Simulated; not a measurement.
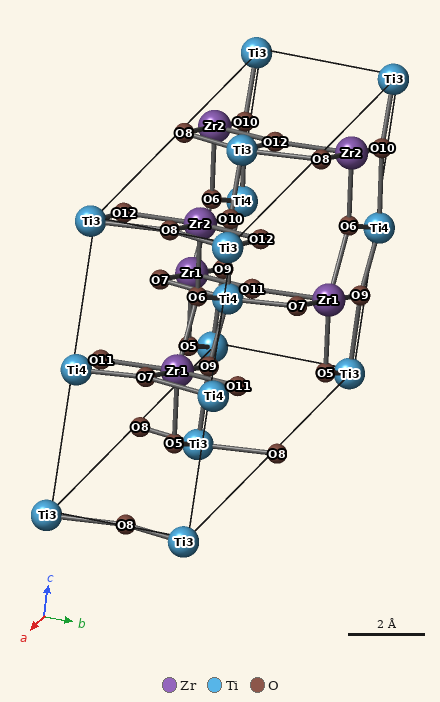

Figure 1. The structure (ball-and-stick view of the cell 2 times as large as that of the calculation, set on its symmetry axes, seen at an oblique angle; atoms are numbered from 1 in the order of the input). An atom can appear more than once, as a periodic image.

**What a change does: band-structure calculation on ZrTiO4**

System: ZrTiO4 (Cc, 12 atoms in the cell).
Method of the first run: DFT PBE, scalar-relativistic, plane waves, PAW, no spin polarisation.

The structure was made by a generator, so it may or may not be a known phase. Text and figures count atoms from 1; the logs count them from 0 in places.

### Input file, the first run
```yaml
crystal:
  lattice:
    - [5.4707061, -1.973811, 0.0]
    - [5.4707061, 1.973811, 0.0]
    - [-2.9093526, 0.0, 7.3536122]
  atoms:
    - { symbol: Zr, position: [0.253031, 0.24744, 0.380077] }
    - { symbol: Zr, position: [0.24744, 0.253031, 0.880077] }
    - { symbol: Ti, position: [0.028428, 0.971754, 0.984586] }
    - { symbol: Ti, position: [0.971754, 0.028428, 0.484586] }
    - { symbol: O, position: [0.198651, 0.190027, 0.101447] }
    - { symbol: O, position: [0.190027, 0.198651, 0.601447] }
    - { symbol: O, position: [0.47115, 0.456469, 0.480902] }
    - { symbol: O, position: [0.456469, 0.47115, 0.980902] }
    - { symbol: O, position: [0.033713, 0.037877, 0.273192] }
    - { symbol: O, position: [0.037877, 0.033713, 0.773192] }
    - { symbol: O, position: [0.808404, 0.802526, 0.404728] }
    - { symbol: O, position: [0.802526, 0.808404, 0.904728] }
basis:
  ecutwfc: 420
kpoints:
  mp_grid: { grid: [6, 6, 4] }
  band_path:
    path:
      - [[0.0, 0.0, 0.0], [-0.28763747, 0.28763747, 0.0]]
      - [[-0.71236253, -0.28763747, 0.0], [-0.5, -0.5, 0.0], [0.0, 0.0, 0.0], [-0.5, -0.5, 0.5], [-0.73151976, -0.26848024, 0.5]]
      - [[-0.26848024, 0.26848024, 0.5], [0.0, 0.0, 0.5], [0.0, 0.0, 0.0]]
      - [[-0.5, 0.0, 0.5], [0.0, 0.0, 0.0], [-0.5, 0.0, 0.0]]
    npoints: 10
hamiltonian:
  xc: pbe
scf:
  occupations: { method: gaussian, width: 0.02 }
  n_extra_bands: 30
output:
  forces: true
  stress: true
  eigenvalues: true
  populations: true
  dos: { projected: true, de: 0.02, nscf_kmesh: { grid: [9, 9, 6] } }
  bader: false
```

Launched with:
```bash
dft run input.yaml --threads 4 --pin off --max-ram 8192MiB --backend cpu --events-out ev --progress --plain --runs-dir out
```

Hardware: 4 threads of Intel Xeon (Granite Rapids), 192 GiB of memory available, shared host.

### Output, shortened to warnings, some set-up lines, iterations and results (the first run)
```
Basis set: ecut = 420 eV, 3125 PW (Γ), exchange–correlation on 80×80×108 points (8 copies of the dense FFT grid, shifted against one another)
Symmetry: 2 space group operations
k-points: 47 of 144 (time reversal used)
Initial density: superposition of atomic densities (neutral atoms: chi_scale 0, normalization atom), corrected by the library's trained network
[...]
SCF iter   1: F=—  HF=-17925.238499 eV  |F-HF|=—  |Δ(HF+E_count)|=         —  Δρ=3.03e-3  dr2=9.91e-3  ethr=1.77e-3  ⟨swp⟩=5.9  Hψ=13834  notcnv=0  defer=694
SCF iter   2: F=—  HF=-17925.239958 eV  |F-HF|=—  |Δ(HF+E_count)|=   1.46e-3  Δρ=1.68e-3  dr2=2.19e-3  ethr=1.03e-5  ⟨swp⟩=2.0  Hψ=6688  notcnv=0  defer=1114
SCF iter   3: F=—  HF=-17925.240942 eV  |F-HF|=—  |Δ(HF+E_count)|=   9.84e-4  Δρ=1.00e-3  dr2=1.02e-3  ethr=2.28e-6  ⟨swp⟩=2.0  Hψ=3975  notcnv=0  defer=1114
SCF iter   4: F=—  HF=-17925.241301 eV  |F-HF|=—  |Δ(HF+E_count)|=   3.59e-4  Δρ=2.90e-4  dr2=1.13e-4  ethr=1.06e-6  ⟨swp⟩=2.0  Hψ=3823  notcnv=0  defer=1114
SCF iter   5: F=—  HF=-17925.241357 eV  |F-HF|=—  |Δ(HF+E_count)|=   5.57e-5  Δρ=1.05e-4  dr2=1.24e-5  ethr=1.17e-7  ⟨swp⟩=2.0  Hψ=3683  notcnv=0  defer=1114
SCF iter   6: F=—  HF=-17925.241164 eV  |F-HF|=—  |Δ(HF+E_count)|=   1.93e-4  Δρ=4.68e-5  dr2=3.27e-6  ethr=1.30e-8  ⟨swp⟩=2.0  Hψ=4353  notcnv=0  defer=1114
SCF iter   7: F=—  HF=-17925.241166 eV  |F-HF|=—  |Δ(HF+E_count)|=   2.26e-6  Δρ=1.30e-5  dr2=2.18e-7  ethr=3.40e-9  ⟨swp⟩=2.0  Hψ=3964  notcnv=0  defer=1114
SCF iter   8: F=—  HF=-17925.241167 eV  |F-HF|=—  |Δ(HF+E_count)|=   4.02e-7  Δρ=1.10e-5  dr2=1.71e-7  ethr=1.04e-10  ⟨swp⟩=11.1  Hψ=17746  notcnv=0
SCF iter   9: F=-17925.241167 eV  HF=-17925.241167 eV  |F-HF|=7.53e-9  |Δ(HF+E_count)|=   2.19e-8  Δρ=2.00e-6  dr2=3.86e-9  ethr=1.04e-10  ⟨swp⟩=2.1  Hψ=8585  notcnv=0
SCF 1 converged in 9 iterations: F = -17925.241167 eV  dr2 = 3.86e-9
NSCF: frozen V_eff on 94 k-points
NSCF: frozen V_eff on 140 k-points
SCF converged after 9 iterations
Free energy (F): -17925.241167 eV
Harris-Foulkes:  -17925.241167 eV  (|F-HF|=7.53e-9)
Internal energy: -17925.241167 eV  (E = F + TS)
E sigma→0 (E₀):  -17925.241167 eV
Fermi energy:    8.272571 eV
--- Per-component energies (eV) ---
  E_band       = -817.117705
  E_kinetic    = 2615.590029
  E_local      = -7058.452434  (includes V_loc(G=0)·N_el)
  E_nonlocal   = 539.832329
  E_hartree    = 2623.405289
  E_xc         = -1113.596946
  E_vxc        = -1385.186608  (∫ρ·V_xc dr)
  E_paw        = -9259.630404  (= ΣΔE_a)
  E_vpaw       = -775.731670  (= ΣTr[D̂ρ^β])
  E_aug_tail   = 0.019896  (compensation charges beyond the density's cutoff)
  E_ewald      = -6272.408925
  E_smearing   = -0.000000  (= −TS)
  E_closure    = 0.000000  (closes the sum)
  Σ components = -17925.241167   (vs F -17925.241167, Δ=0.00e0)
--- Forces (eV/Å), atoms counted from 1 ---
  atom   1  Zr    -0.00120666    -0.00003114    -0.00115953
  atom   2  Zr    -0.00120666     0.00003114    -0.00115953
  atom   3  Ti    -0.00094352     0.00371842     0.00753638
  atom   4  Ti    -0.00094352    -0.00371842     0.00753638
  atom   5  O     -0.00127113    -0.00119272    -0.00051675
  atom   6  O     -0.00127113     0.00119272    -0.00051675
  atom   7  O      0.00160620     0.00172698    -0.00029097
  atom   8  O      0.00160620    -0.00172698    -0.00029097
  atom   9  O      0.00314384     0.00007260    -0.00644519
  atom  10  O      0.00314384    -0.00007260    -0.00644519
  atom  11  O     -0.00133075     0.00162082     0.00087131
  atom  12  O     -0.00133075    -0.00162082     0.00087131
  max |Σ_I F_I| component: 9.50e-6 eV/Å
--- Stress (GPa, compression-positive) ---
       -0.011445       0.000000      -0.011921
        0.000000      -0.018294       0.000000
       -0.011921       0.000000       0.020469
  P = ⅓ Tr σ = -0.0031 GPa (-0.031 kbar)
--- Löwdin populations: 12 sites ---
  site symbol       q [e]
     0     Zr     10.5272
     1     Zr     10.5272
     2     Ti     10.6422
     3     Ti     10.6422
     4      O      6.6578
     5      O      6.6578
     6      O      6.6679
     7      O      6.6679
     8      O      6.6605
     9      O      6.6605
    10      O      6.6582
    11      O      6.6582
  spilling = 0.003877 (of n_electrons = 96.000000)
```

The input of the second run differs as follows (lines with − go, lines with + come):
```diff
+  hubbard: { sites: [{ species: Ti, l: d, u_eff: 4.0 }] }
```

How does the second run compare with the first run?

The total energies belong to different models, so their difference says nothing on which is more stable or more accurate. The gap on the mesh goes from 2.71 to 3.07 eV. The pressure goes from 0.00 to 1.29 GPa. The largest force goes from 0.008 to 0.433 eV/Å. U penalises partly filled orbitals: filled states of the shell move down and empty ones up, so the larger U gives the wider gap. The SCF takes 12 iterations against 9. The two runs start from different initial densities, which also moves the count.

### Output, shortened to warnings, some set-up lines, iterations and results (the second run)
```
Basis set: ecut = 420 eV, 3125 PW (Γ), exchange–correlation on 80×80×108 points (8 copies of the dense FFT grid, shifted against one another)
Symmetry: 2 space group operations
k-points: 47 of 144 (time reversal used)
Initial density: superposition of atomic densities (chi_scale 0.1, normalization cell, long waves of neutral atoms under a Hubbard term (reshape's long-wave potential 0.02 eV rms, cloud 2.41 Å wide))
[...]
SCF iter   1: F=—  HF=-17920.290607 eV  |F-HF|=—  |Δ(HF+E_count)|=         —  Δρ=7.15e-2  dr2=9.70e0  ethr=3.10e-3  ⟨swp⟩=5.3  Hψ=13592  notcnv=0  defer=478
SCF iter   2: F=—  HF=-17918.798728 eV  |F-HF|=—  |Δ(HF+E_count)|=    1.49e0  Δρ=4.46e-2  dr2=2.54e0  ethr=3.10e-3  ⟨swp⟩=2.0  Hψ=6021  notcnv=0  defer=1104
SCF iter   3: F=—  HF=-17918.551320 eV  |F-HF|=—  |Δ(HF+E_count)|=   2.47e-1  Δρ=2.12e-2  dr2=8.73e-1  ethr=2.64e-3  ⟨swp⟩=2.9  Hψ=4125  notcnv=0  defer=1104
SCF iter   4: F=—  HF=-17918.515140 eV  |F-HF|=—  |Δ(HF+E_count)|=   3.62e-2  Δρ=8.60e-3  dr2=1.29e-1  ethr=9.10e-4  ⟨swp⟩=3.2  Hψ=5914  notcnv=0  defer=1082
SCF iter   5: F=—  HF=-17918.513743 eV  |F-HF|=—  |Δ(HF+E_count)|=   1.40e-3  Δρ=3.00e-3  dr2=1.51e-2  ethr=1.34e-4  ⟨swp⟩=2.1  Hψ=4403  notcnv=0  defer=1082
SCF iter   6: F=—  HF=-17918.526553 eV  |F-HF|=—  |Δ(HF+E_count)|=   1.28e-2  Δρ=9.52e-4  dr2=1.54e-3  ethr=1.58e-5  ⟨swp⟩=2.3  Hψ=4053  notcnv=0  defer=1082
SCF iter   7: F=—  HF=-17918.529384 eV  |F-HF|=—  |Δ(HF+E_count)|=   2.83e-3  Δρ=4.26e-4  dr2=3.07e-4  ethr=1.60e-6  ⟨swp⟩=2.0  Hψ=4847  notcnv=0  defer=1082
SCF iter   8: F=—  HF=-17918.529452 eV  |F-HF|=—  |Δ(HF+E_count)|=   6.84e-5  Δρ=1.63e-4  dr2=4.27e-5  ethr=3.19e-7  ⟨swp⟩=2.0  Hψ=3896  notcnv=0  defer=1082
SCF iter   9: F=—  HF=-17918.529200 eV  |F-HF|=—  |Δ(HF+E_count)|=   2.52e-4  Δρ=1.03e-4  dr2=1.43e-5  ethr=4.45e-8  ⟨swp⟩=2.0  Hψ=4832  notcnv=0  defer=1082
SCF iter  10: F=—  HF=-17918.529202 eV  |F-HF|=—  |Δ(HF+E_count)|=   1.90e-6  Δρ=2.13e-5  dr2=5.17e-7  ethr=1.49e-8  ⟨swp⟩=2.0  Hψ=3873  notcnv=0  defer=1082
SCF iter  11: F=—  HF=-17918.529203 eV  |F-HF|=—  |Δ(HF+E_count)|=   1.26e-6  Δρ=9.67e-6  dr2=1.47e-7  ethr=1.04e-10  ⟨swp⟩=11.9  Hψ=19464  notcnv=0
SCF iter  12: F=-17918.529203 eV  HF=-17918.529203 eV  |F-HF|=2.18e-9  |Δ(HF+E_count)|=   6.62e-8  Δρ=2.25e-6  dr2=7.75e-9  ethr=1.04e-10  ⟨swp⟩=5.0  Hψ=10581  notcnv=0
SCF 1 converged in 12 iterations: F = -17918.529203 eV  dr2 = 7.75e-9
NSCF: frozen V_eff on 94 k-points
NSCF: frozen V_eff on 140 k-points
SCF converged after 12 iterations
Free energy (F): -17918.529203 eV
Harris-Foulkes:  -17918.529203 eV  (|F-HF|=2.18e-9)
Internal energy: -17918.529203 eV  (E = F + TS)
E sigma→0 (E₀):  -17918.529203 eV
Fermi energy:    8.603995 eV
--- Per-component energies (eV) ---
  E_band       = -820.409957
  E_kinetic    = 2616.119537
  E_local      = -7047.751090  (includes V_loc(G=0)·N_el)
  E_nonlocal   = 537.068136
  E_hartree    = 2614.611205
  E_xc         = -1114.393168
  E_vxc        = -1386.190681  (∫ρ·V_xc dr)
  E_hubbard    = 6.485574  (on-site DFT+U / exact-exchange correction)
  E_vhub       = 4.552889  (the Hubbard potential's part of the band-sum identity)
  E_paw        = -9258.280439  (= ΣΔE_a)
  E_vpaw       = -773.451476  (= ΣTr[D̂ρ^β])
  E_aug_tail   = 0.019967  (compensation charges beyond the density's cutoff)
  E_ewald      = -6272.408925
  E_smearing   = -0.000000  (= −TS)
  E_closure    = -0.000000  (closes the sum)
  Σ components = -17918.529203   (vs F -17918.529203, Δ=0.00e0)
--- Forces (eV/Å), atoms counted from 1 ---
  atom   1  Zr    -0.00456488     0.01745429    -0.01077900
  atom   2  Zr    -0.00456488    -0.01745429    -0.01077900
  atom   3  Ti    -0.13280711     0.29044625     0.29210478
  atom   4  Ti    -0.13280711    -0.29044625     0.29210478
  atom   5  O      0.10320675    -0.01503439     0.02191165
  atom   6  O      0.10320675     0.01503439     0.02191165
  atom   7  O     -0.12488722     0.25088505    -0.04754325
  atom   8  O     -0.12488722    -0.25088505    -0.04754325
  atom   9  O      0.24221413    -0.01531282    -0.21254487
  atom  10  O      0.24221413     0.01531282    -0.21254487
  atom  11  O     -0.08316274     0.01283680    -0.04314784
  atom  12  O     -0.08316274    -0.01283680    -0.04314784
  max |Σ_I F_I| component: 2.95e-6 eV/Å
--- Stress (GPa, compression-positive) ---
        1.571926       0.000000      -0.199049
        0.000000       1.248695      -0.000000
       -0.199048      -0.000000       1.059196
  P = ⅓ Tr σ = 1.2933 GPa (12.933 kbar)
Occupation matrices written to [file]
--- Löwdin populations: 12 sites ---
  site symbol       q [e]
     0     Zr     10.5399
     1     Zr     10.5399
     2     Ti     10.4813
     3     Ti     10.4813
     4      O      6.6787
     5      O      6.6787
     6      O      6.7146
     7      O      6.7146
     8      O      6.7076
     9      O      6.7076
    10      O      6.6785
    11      O      6.6785
  spilling = 0.004154 (of n_electrons = 96.000000)
```

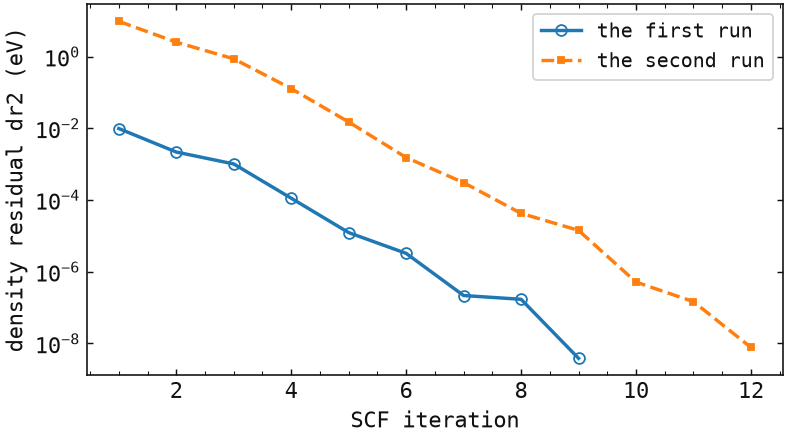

Figure 2. Convergence of the two runs: density residual dr2 against the SCF iteration. The first run takes 9 iterations in all, and the second run takes 12.

### The two runs side by side

| quantity | the first run | the second run |
| --- | --- | --- |
| outcome | converged | converged |
| free energy per atom (eV) | −1493.7701 | −1493.2108 |
| gap on the mesh (eV) | 2.71 | 3.07 |
| pressure (GPa) | 0.00 | 1.29 |
| largest force (eV/Å) | 0.008 | 0.433 |
| SCF iterations | 9 | 12 |
| irreducible k-points | 47 | 47 |
| plane waves at Γ | 3125 | 3125 |
| wall time (shared host) | 49 s | 45 s |
